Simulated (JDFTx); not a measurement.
# TaN (Pm-3m) in JDFTx: convergence with cutoff

Aim: find how far cutoff must go before the results for TaN settle, at LDA. This setting moves, with any that are tied to it; all else stays.

Program: JDFTx 1.7.0 (patched build). These are calculated values, not measurements. Logs are shortened: lines on timing, memory, paths and dates and some standing lists are left out, and cuts for length are marked. The log counts tension as positive stress, the text compression.

### 1 The crystal as given

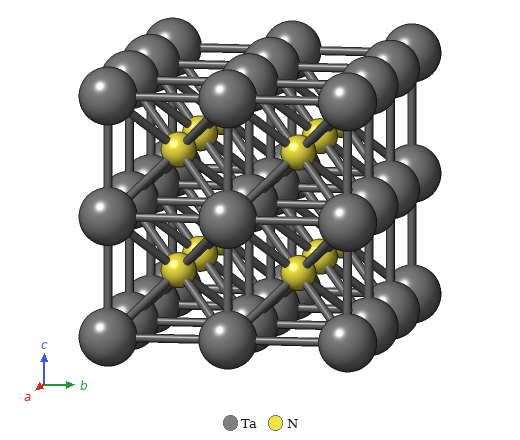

The structure, seen slightly off an axis (tantalum grey, nitrogen yellow).

The cell comes from a database or a generator and needn't be the stable form of this composition.

### 2 With cutoff 462.594 eV

TaN.in

```
include TaN.lattice
coords-type Lattice
include TaN.ionpos

ion-species pseudo/Ta.upf
ion-species pseudo/N.upf
elec-cutoff 17 136
elec-ex-corr lda-PW
kpoint-folding 10 10 10
elec-smearing Fermi 0.0018374661
elec-n-bands 15
electronic-SCF nIterations 100 energyDiffThreshold 1e-09
electronic-minimize nIterations 30 energyDiffThreshold 1e-7
converge-empty-states yes
forces-output-coords Cartesian

dump-name run.$VAR
dump End Ecomponents EigStats BandEigs Kpoints Forces Stress
```

TaN.lattice

```
lattice \
    5.1633132223     0.0000000000     0.0000000000 \
    0.0000000000     5.1633132223     0.0000000000 \
    0.0000000000     0.0000000000     5.1633132223
```

TaN.ionpos

```
ion Ta     0.0000000000     0.0000000000     0.0000000000 1
ion N      0.5000000000     0.5000000000     0.5000000000 1
```

Potentials or basis: PseudoDojo-SR-LDA-0.4.1-standard with smoothed tails.

Command:

```sh
> jdftx -c 1 -i TaN.in -o TaN.out
```

Standard output:

```text
*************** JDFTx 1.7.0 (patched build) ***************

Input parsed successfully to the following command list (including defaults):
[... the input with its defaults ...]

---------- Setting up symmetries ----------

Found 48 point-group symmetries of the bravais lattice
Found 48 space-group symmetries with basis
Applied RMS atom displacement 0 bohrs to make symmetries exact.

---------- Initializing the Grid ----------
R =
[      5.16331            0            0  ]
[            0      5.16331            0  ]
[            0            0      5.16331  ]
unit cell volume = 137.653
G =
[    1.21689          0          0  ]
[          0    1.21689          0  ]
[          0          0    1.21689  ]
Minimum fftbox size, Smin = [  28  28  28  ]
Chosen fftbox size, S = [  28  28  28  ]

---------- Initializing tighter grid for wavefunction operations ----------
R =
[      5.16331            0            0  ]
[            0      5.16331            0  ]
[            0            0      5.16331  ]
unit cell volume = 137.653
G =
[    1.21689          0          0  ]
[          0    1.21689          0  ]
[          0          0    1.21689  ]
Minimum fftbox size, Smin = [  20  20  20  ]
Chosen fftbox size, S = [  20  20  20  ]

---------- Exchange Correlation functional ----------
Initalized Slater LDA exchange.
Initalized Perdew-Wang LDA correlation.

---------- Setting up pseudopotentials ----------
Width of ionic core gaussian charges (only for fluid interactions / plotting) set to 0

Reading pseudopotential file 'pseudo/Ta.upf':
  'Ta' pseudopotential, 'SLA  PW   NOGX NOGC' functional
  Generated using ONCVPSP code by D. R. Hamann
  13 valence electrons, 4 orbitals, 8 projectors, 1001 radial grid points, with lMax = 3
    5S    l: 0   occupation:  2.0   eigenvalue: -2.689826
    5P    l: 1   occupation:  6.0   eigenvalue: -1.453891
[... 50 lines left out ...]
SCF: Cycle:  0   F: -69.200880804071559   dF: -6.141e-02   |Residual|: 1.134e-01   |deigs|: 7.011e-02
	FillingsUpdate:  mu: +0.805852658  nElectrons: 18.000000
SCF: Cycle:  1   F: -69.205571741767400   dF: -4.691e-03   |Residual|: 3.671e-02   |deigs|: 1.213e-02
	FillingsUpdate:  mu: +0.801810843  nElectrons: 18.000000
SCF: Cycle:  2   F: -69.206487314534797   dF: -9.156e-04   |Residual|: 1.671e-02   |deigs|: 8.023e-03
	FillingsUpdate:  mu: +0.800103683  nElectrons: 18.000000
SCF: Cycle:  3   F: -69.206579367843872   dF: -9.205e-05   |Residual|: 2.683e-03   |deigs|: 2.537e-03
	FillingsUpdate:  mu: +0.800265102  nElectrons: 18.000000
SCF: Cycle:  4   F: -69.206580684927360   dF: -1.317e-06   |Residual|: 5.869e-04   |deigs|: 4.204e-04
	FillingsUpdate:  mu: +0.800203962  nElectrons: 18.000000
SCF: Cycle:  5   F: -69.206580888329754   dF: -2.034e-07   |Residual|: 8.587e-05   |deigs|: 9.932e-05
	FillingsUpdate:  mu: +0.800193185  nElectrons: 18.000000
SCF: Cycle:  6   F: -69.206580891901183   dF: -3.571e-09   |Residual|: 8.816e-05   |deigs|: 2.980e-05
	FillingsUpdate:  mu: +0.800203956  nElectrons: 18.000000
SCF: Cycle:  7   F: -69.206580895508324   dF: -3.607e-09   |Residual|: 4.061e-06   |deigs|: 2.122e-05
	FillingsUpdate:  mu: +0.800204106  nElectrons: 18.000000
SCF: Cycle:  8   F: -69.206580895608923   dF: -1.006e-10   |Residual|: 7.234e-06   |deigs|: 1.313e-05
	FillingsUpdate:  mu: +0.800203675  nElectrons: 18.000000
SCF: Cycle:  9   F: -69.206580895645033   dF: -3.611e-11   |Residual|: 3.607e-06   |deigs|: 1.829e-05
SCF: Converged (|Delta E|<1.000000e-09 for 2 iters).

Setting wave functions to eigenvectors of Hamiltonian
Converging empty states (this may take a while): |deigs|: 1.253e-03

# Stress tensor in Cartesian coordinates [Eh/a0^3]:
[   0.00276161            0            0  ]
[            0   0.00276161            0  ]
[            0            0   0.00276161  ]

# Ionic positions in lattice coordinates:
ion Ta   0.000000000000000   0.000000000000000   0.000000000000000 1
ion N   0.500000000000000   0.500000000000000   0.500000000000000 1

# Forces in Cartesian coordinates:
force Ta   0.000000000000000   0.000000000000000   0.000000000000000 1
force N  -0.000000000000000  -0.000000000000000  -0.000000000000000 1

# Energy components:
   Eewald =      -63.3979926198680417
       EH =        6.7175113551448487
     Eloc =      -28.6676332505575573
      Enl =        3.7072510955082643
      Exc =      -17.7621463090839669
 Exc_core =        6.2555078759472007
       KE =       23.9409314103536239
-------------------------------------
     Etot =      -69.2065704425556021
       TS =        0.0000104530894264
-------------------------------------
        F =      -69.2065808956450326

IonicMinimize: Iter:   0  F: -69.206580895645033  |grad|_K:        nan
IonicMinimize: None of the convergence criteria satisfied after 0 iterations.

#--- Lowdin population analysis ---
# oxidation-state Ta +0.714
# oxidation-state N -0.648

Dumping 'run.eigStats' ...
	eMin: -1.742765 at state 0 ( [ +0.000000 +0.000000 +0.000000 ] spin 0 )
	HOMO: +0.793330 at state 11 ( [ +0.000000 +0.200000 +0.200000 ] spin 0 )
	mu  : +0.800203
	LUMO: +0.808372 at state 37 ( [ +0.200000 +0.200000 +0.300000 ] spin 0 )
	eMax: +1.449261 at state 0 ( [ +0.000000 +0.000000 +0.000000 ] spin 0 )
	HOMO-LUMO gap: +0.015042
	Optical gap  : +0.062151 at state 40 ( [ +0.200000 +0.300000 +0.300000 ] spin 0 )
Done!
[note: the HOMO, LUMO and gaps printed at the end count levels as full or empty at half filling, so they show a gap where a level is partly filled]
```

It took 8.7 s on 1 thread of Arm Neoverse V2, shared host; peak memory 0.05 GiB.

Results:

```
Free energy            : -1883.2070 eV
Pressure               : -81.2 GPa
Band gap on the k mesh : none (metal or under the smearing width)
Loewdin charges        : Ta +0.71; N -0.65 e
```

### 3 With cutoff 571.439 eV

Changes to TaN.in since step 2:

```diff
@@ -6,3 +6,3 @@
 ion-species pseudo/N.upf
-elec-cutoff 17 136
+elec-cutoff 21 168
 elec-ex-corr lda-PW
```

TaN.lattice is that of step 2.

TaN.ionpos is that of step 2.

Potentials or basis: PseudoDojo-SR-LDA-0.4.1-standard with smoothed tails.

Command:

```sh
> jdftx -c 1 -i TaN.in -o TaN.out
```

Run time: 18 s. Hardware: 1 thread of Arm Neoverse V2, shared host; peak memory 0.06 GiB.

What came out:

| Quantity | Value |
| --- | --- |
| Free energy | -1885.2004 eV |
| Pressure | -46.7 GPa |
| Band gap on the k mesh | none (metal or under the smearing width) |
| Loewdin charges | Ta +0.73; N -0.67 e |

### 4 With cutoff 680.285 eV

Changes to TaN.in since step 3:

```diff
@@ -6,3 +6,3 @@
 ion-species pseudo/N.upf
-elec-cutoff 21 168
+elec-cutoff 25 200
 elec-ex-corr lda-PW
```

TaN.lattice is that of step 3.

TaN.ionpos is that of step 3.

Command:

```sh
> jdftx -c 1 -i TaN.in -o TaN.out
```

It took 20 s on 1 thread of Arm Neoverse V2, shared host; peak memory 0.07 GiB.

Results:

| Item | Value |
| --- | --- |
| Free energy | -1885.9704 eV |
| Pressure | -27.9 GPa |
| Band gap on the k mesh | none (metal or under the smearing width) |
| Loewdin charges | Ta +0.73; N -0.68 e |

### 5 With cutoff 789.13 eV

Changes to TaN.in since step 4:

```diff
@@ -6,3 +6,3 @@
 ion-species pseudo/N.upf
-elec-cutoff 25 200
+elec-cutoff 29 232
 elec-ex-corr lda-PW
```

TaN.lattice is that of step 4.

TaN.ionpos is that of step 4.

Command:

```sh
> jdftx -c 1 -i TaN.in -o TaN.out
```

Wall time 30 s (1 thread of Arm Neoverse V2, shared host); peak memory 0.08 GiB.

Results:

```
Free energy            : -1886.2244 eV
Pressure               : -19.4 GPa
Band gap on the k mesh : none (metal or under the smearing width)
Loewdin charges        : Ta +0.74; N -0.68 e
```

### 6 With cutoff 925.187 eV

Changes to TaN.in since step 5:

```diff
@@ -6,3 +6,3 @@
 ion-species pseudo/N.upf
-elec-cutoff 29 232
+elec-cutoff 34 272
 elec-ex-corr lda-PW
```

TaN.lattice is that of step 5.

TaN.ionpos is that of step 5.

Potentials or basis: PseudoDojo-SR-LDA-0.4.1-standard with smoothed tails.

Command:

```sh
> jdftx -c 1 -i TaN.in -o TaN.out
```

It took 32 s on 1 thread of Arm Neoverse V2, shared host; peak memory 0.1 GiB.

What came out:

```
Free energy            : -1886.3080 eV
Pressure               : -15.4 GPa
Band gap on the k mesh : none (metal or under the smearing width)
Loewdin charges        : Ta +0.74; N -0.68 e
```

### 7 With cutoff 1034.03 eV

Changes to TaN.in since step 6:

```diff
@@ -6,3 +6,3 @@
 ion-species pseudo/N.upf
-elec-cutoff 34 272
+elec-cutoff 38 304
 elec-ex-corr lda-PW
```

TaN.lattice is that of step 6.

TaN.ionpos is that of step 6.

Command:

```sh
> jdftx -c 1 -i TaN.in -o TaN.out
```

It took 36 s on 1 thread of Arm Neoverse V2, shared host; peak memory 0.11 GiB.

It converged, with:

| Property | Result |
| --- | --- |
| Free energy | -1886.3194 eV |
| Pressure | -14.5 GPa |
| Band gap on the k mesh | none (metal or under the smearing width) |
| Loewdin charges | Ta +0.74; N -0.68 e |

### 8 With cutoff 1142.88 eV

Changes to TaN.in since step 7:

```diff
@@ -6,3 +6,3 @@
 ion-species pseudo/N.upf
-elec-cutoff 38 304
+elec-cutoff 42 336
 elec-ex-corr lda-PW
```

TaN.lattice is that of step 7.

TaN.ionpos is that of step 7.

Command:

```sh
> jdftx -c 1 -i TaN.in -o TaN.out
```

It took 37 s on 1 thread of Arm Neoverse V2, shared host; peak memory 0.12 GiB.

Results (log left out):

- Free energy: -1886.3208 eV
- Pressure: -14.3 GPa
- Band gap on the k mesh: none (metal or under the smearing width)
- Loewdin charges: Ta +0.74; N -0.68 e

### 9 With cutoff 1306.15 eV

Changes to TaN.in since step 8:

```diff
@@ -6,3 +6,3 @@
 ion-species pseudo/N.upf
-elec-cutoff 42 336
+elec-cutoff 48 384
 elec-ex-corr lda-PW
```

TaN.lattice is that of step 8.

TaN.ionpos is that of step 8.

Potentials or basis: PseudoDojo-SR-LDA-0.4.1-standard with smoothed tails.

Command:

```sh
> jdftx -c 1 -i TaN.in -o TaN.out
```

It took 60 s on 1 thread of Arm Neoverse V2, shared host; peak memory 0.14 GiB.

Results (log left out):

- Free energy: -1886.3211 eV
- Pressure: -14.3 GPa
- Band gap on the k mesh: none (metal or under the smearing width)
- Loewdin charges: Ta +0.74; N -0.68 e

### 10 With cutoff 1551.05 eV

Changes to TaN.in since step 9:

```diff
@@ -6,3 +6,3 @@
 ion-species pseudo/N.upf
-elec-cutoff 48 384
+elec-cutoff 57 456
 elec-ex-corr lda-PW
```

TaN.lattice is that of step 9.

TaN.ionpos is that of step 9.

Command:

```sh
> jdftx -c 1 -i TaN.in -o TaN.out
```

It took 66 s on 1 thread of Arm Neoverse V2, shared host; peak memory 0.18 GiB.

It converged, with:

- Free energy: -1886.3217 eV
- Pressure: -14.3 GPa
- Band gap on the k mesh: none (metal or under the smearing width)
- Loewdin charges: Ta +0.74; N -0.68 e

### 11 Summary

| cutoff | energy less the tightest run, at zero smearing (meV/atom) | pressure (GPa) | SCF cycles | CPU time (s) | peak memory (GiB) |
| --- | --- | --- | --- | --- | --- |
| 462.594 eV | 1557.36 | -81.25 | 10 | 8.7 | 0.05 |
| 571.439 eV | 560.65 | -46.75 | 10 | 18 | 0.06 |
| 680.285 eV | 175.63 | -27.85 | 10 | 20 | 0.07 |
| 789.13 eV | 48.64 | -19.41 | 10 | 30 | 0.08 |
| 925.187 eV | 6.82 | -15.35 | 10 | 32 | 0.1 |
| 1034.03 eV | 1.15 | -14.47 | 10 | 36 | 0.11 |
| 1142.88 eV | 0.45 | -14.29 | 10 | 37 | 0.12 |
| 1306.15 eV | 0.26 | -14.30 | 10 | 60 | 0.14 |
| 1551.05 eV | 0.00 | -14.29 | 10 | 66 | 0.18 |

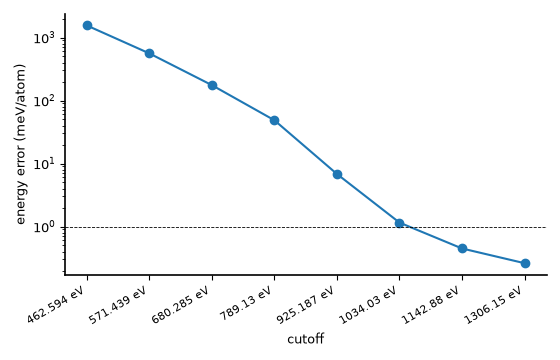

Size of the energy error against the tightest run, which is left out; errors under 0.01 meV/atom are drawn at 0.01, and the dashed line marks 1 meV/atom.

Against the tightest run, the energy stays within 1 meV/atom from 1142.88 eV on; the pressure stays within 0.1 GPa from 1142.88 eV on. The tightest run that finished is the yardstick and may itself not be fully converged.
